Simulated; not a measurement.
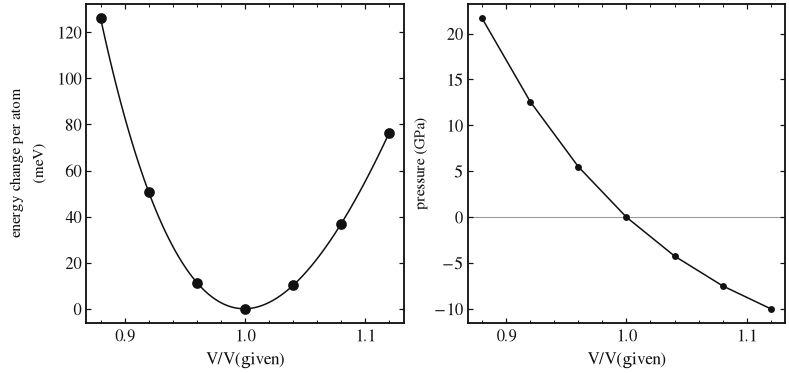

How it was computed, with an electronic-structure code: plane-wave DFT, scalar-relativistic PAW made under PBE with cores redone for the functional, no dispersion; the given relaxed cell is scaled uniformly, energy at zero smearing counts from the unscaled cell, pressure at the given Fermi-Dirac smearing is positive in compression. Level: PBE, spin-polarised. The state reached is without moments.

- wave cutoff: 420 eV
- smearing width: 0.05 eV
- k mesh: 14×14×14

Cell as given: a = 2.615 Å, b = 2.615 Å, c = 2.615 Å, α = 90.00°, β = 90.00°, γ = 90.00°; 1 atom.

**Figure.** Energy change per atom and pressure against V/V(given) for Pd, space group Pm-3m (No. 221).

V(given) is 17.88 Å³/atom.

A third-order Birch–Murnaghan fit gives V0 = 17.87 Å³/atom, B0 = 120 GPa and B′ = 5.5. The energy change per atom is 126 meV at V/V(given) 0.88 and 76 meV at 1.12; the lowest computed point is at V/V(given) 1.00 (0 meV), and no other minimum shows. The pressure falls from 21.66 GPa at V/V(given) 0.88 to −10.00 GPa at 1.12, and changes sign near 1.00.

Limits of the calculation: search for a lower magnetic state is off.

One of the inputs:
```
crystal:
  lattice:
    - [2.5795691651, 0.0, 0.0]
    - [0.0, 2.5795691651, 0.0]
    - [0.0, 0.0, 2.5795691651]
  atoms:
    - { symbol: Pd, position: [0.0, 0.0, 0.0], spin: 0.5 }
hamiltonian:
  xc: pbe
  pseudopotentials:
    kind: paw
    paw:
      Pd: "pseudopotentials/Pd.paw"
basis:
  ecutwfc: 420
  fft_grid_basis: typed
kpoints:
  mp_grid: { grid: [14, 14, 14], shift: [0, 0, 0] }
magnetization:
  spin_polarized: true
scf:
  occupations: { method: fermi_dirac, width: 0.05 }
  lower_state_search: "off"
output:
  stress: true
```

Command:
```bash
dft run input.yaml --threads 1 --pin off --max-ram 3584MiB --backend cpu --events-out ev --progress --plain --runs-dir out
```

Cost: 7 timed runs behind this (PBE equation of state) needed 7.9 to 12 s of wall time each (median 9.2 s), on one thread of Intel Xeon Platinum 8259CL (Skylake/Cascade Lake). The hosts were shared, and the program was a development build.
